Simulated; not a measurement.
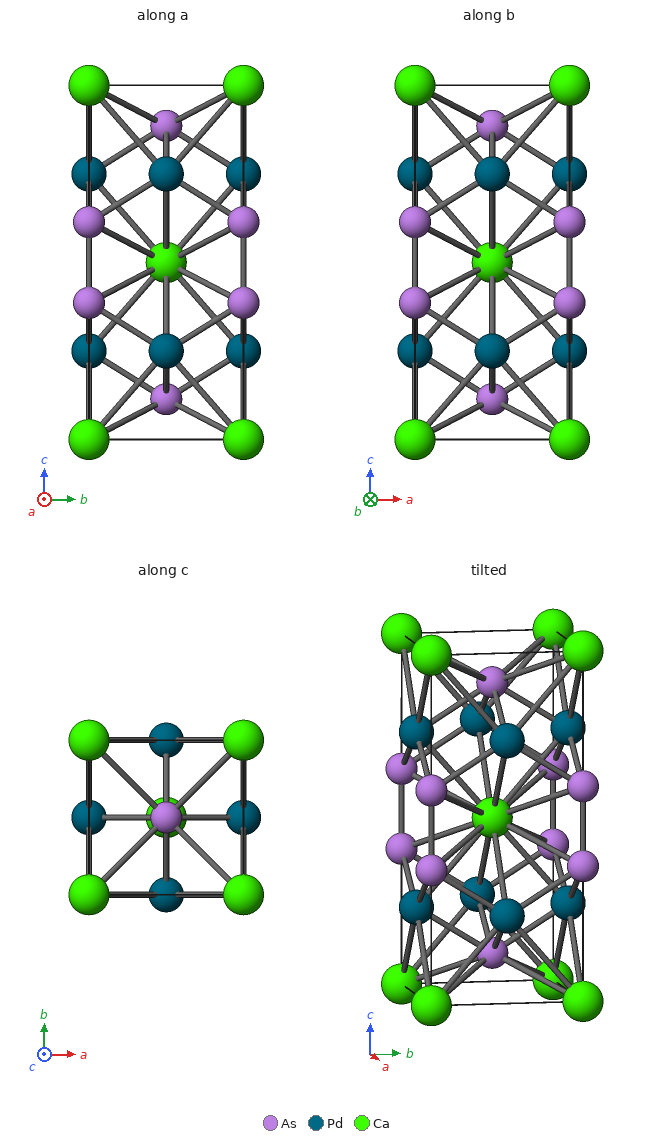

The crystal in a ball-and-stick representation, seen along the a axis, along the b axis, along the c axis and slightly off an axis. Lines trace the edges of the conventional unit cell.

Lattice parameters: a = 4.336 Å, b = 4.336 Å, c = 9.936 Å, α = 90.00°, β = 90.00°, γ = 90.00°. Put a along x and b in the xy plane.

### Set out the cell and atoms as a POSCAR file, with free fractional coordinates to two decimals.

```
As Pd Ca
1.0
     4.336    0.000    0.000
     0.000    4.336    0.000
     0.000    0.000    9.936
As Pd Ca
4 4 2
Direct
  0.50 0.50 0.89
  0.00 0.00 0.61
  0.00 0.00 0.39
  0.50 0.50 0.11
  0.50 0.00 0.75
  0.00 0.50 0.75
  0.00 0.50 0.25
  0.50 0.00 0.25
  0.00 0.00 0.00
  0.50 0.50 0.50
```

The model is a generated cell, made by putting these elements into a known structure type (the compound may or may not exist in this form); its atoms and cell weren't optimised. A calculation with the program used it as input.

At this level of theory the cell isn't at rest (force components up to 1.4 eV/Å), so its distances can differ from those at equilibrium, the more so the softer the solid.

The run behind this (5 atoms in its input) took 35 s on 2 threads (processor not recorded). The program was a development build.
